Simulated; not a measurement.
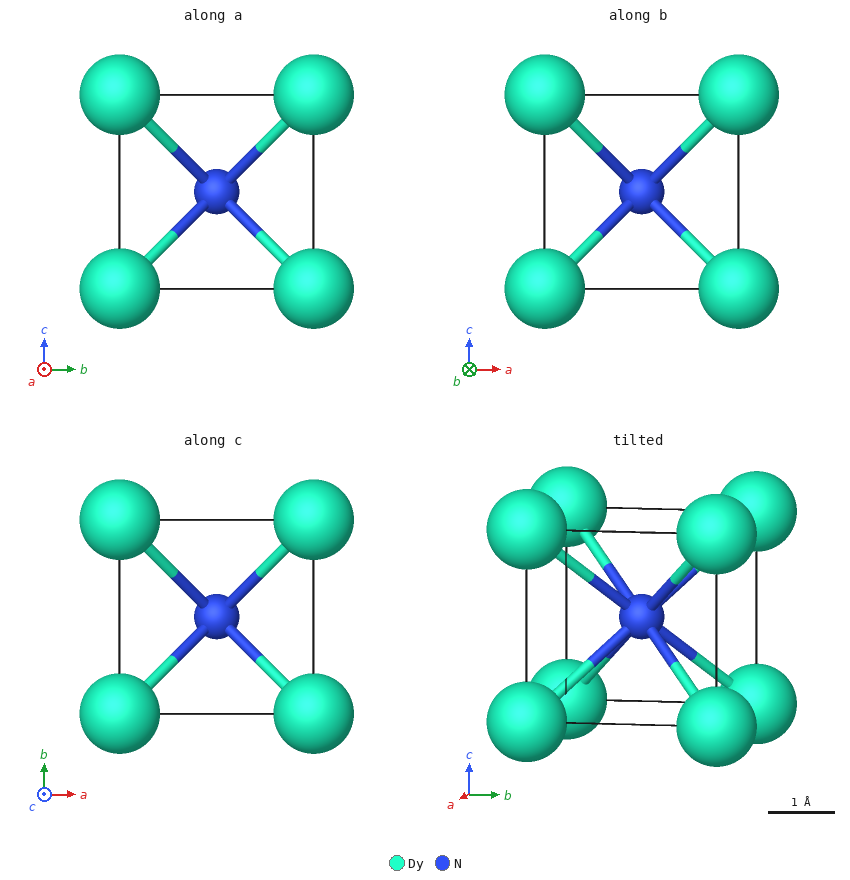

The figure gives a ball-and-stick picture of the atoms, viewed along the a axis, along the b axis, along the c axis and slightly off an axis. The lines enclose the conventional unit cell; boundary atoms appear with their images.

Lattice parameters: a = 2.9429 Å, b = 2.9429 Å, c = 2.9429 Å, α = 90.000°, β = 90.000°, γ = 90.000°.

**Turn the picture into a CIF with its space group and independent sites.**

```cif
data_structure
_symmetry_space_group_name_H-M 'P m -3 m'
_symmetry_Int_Tables_number 221
_cell_length_a 2.9429
_cell_length_b 2.9429
_cell_length_c 2.9429
_cell_angle_alpha 90.000
_cell_angle_beta 90.000
_cell_angle_gamma 90.000
_cell_volume 25.49
loop_
_atom_site_label
_atom_site_type_symbol
_atom_site_symmetry_multiplicity
_atom_site_Wyckoff_symbol
_atom_site_fract_x
_atom_site_fract_y
_atom_site_fract_z
_atom_site_occupancy
Dy1 Dy 1 a 0.0000 0.0000 0.0000 1
N1 N 1 b 0.5000 0.5000 0.5000 1
```

The model was built from a structure type filled with these elements by a generator (whether the compound takes this form wasn't checked). Earlier steps of the study, as a rule a relaxation of our own, may have changed the cell and positions, so they can lie some per cent off the listed ones. It was run through an electronic-structure code as a DFT input.

At this level of theory the run's own cell isn't at rest (compressed, at 7 GPa), so its distances can differ from those at equilibrium, the more so the softer the solid.

Run time: the PBE single point behind this (2 atoms in its input) needed 9.5 s on 2 threads of Intel Xeon 6975P-C (Granite Rapids), with a peak memory of 0.36 GiB. Command: `dft run input.yaml --threads 2 --pin off --max-ram 2662MiB --backend cpu --events-out ev --progress --plain --runs-dir out`. The host was shared, so the time is rough. The program was a development build.
